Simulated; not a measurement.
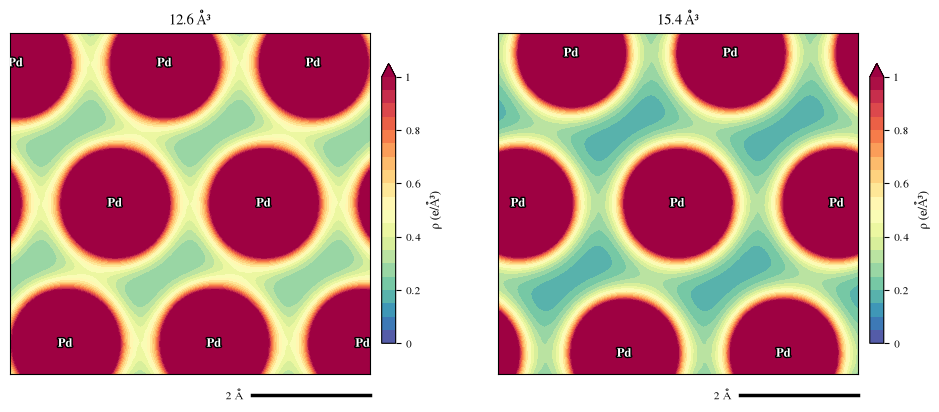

Pd. The valence charge density (pseudo) of cells scaled evenly to different volumes (given per atom above each panel), on the (11̄0) plane of each (indices in the axes of the cell below), at one length scale and on one colour scale.

A generated structure, not necessarily the stable one.

Method: DFT, LDA (PW92), plane waves (420 eV) with PAW, scalar-relativistic.

The largest cell:

```yaml
crystal:
  lattice:
    - [-1.56811, 1.56811, 1.56811]
    - [1.56811, -1.56811, 1.56811]
    - [1.56811, 1.56811, -1.56811]
  atoms:
    - { symbol: Pd, position: [0.00000, 0.00000, 0.00000] }
```

| volume (Å³/atom) | Pd–Pd contact in the plane (Å) | ρ at its midpoint (e/Å³) | 
| --- | --- | --- |
| 12.57 | 2.537 | 0.448 | 
| 14.28 | 2.647 | ? | 
| 15.42 | 2.716 | 0.311 | 

**Estimate the missing row, and compare with the calculation.**

Over the known rows ln ρ falls by 2.04 per Å of Pd–Pd distance (the line through the two), which gives 0.358 e/Å³ at 2.647 Å; the calculation gives 0.354 e/Å³.

Run times: 3 timed runs behind this needed 0.91 to 2 s of wall time each, on 2 threads of Arm Neoverse V2. The hosts were shared with other jobs. The program was a development build.
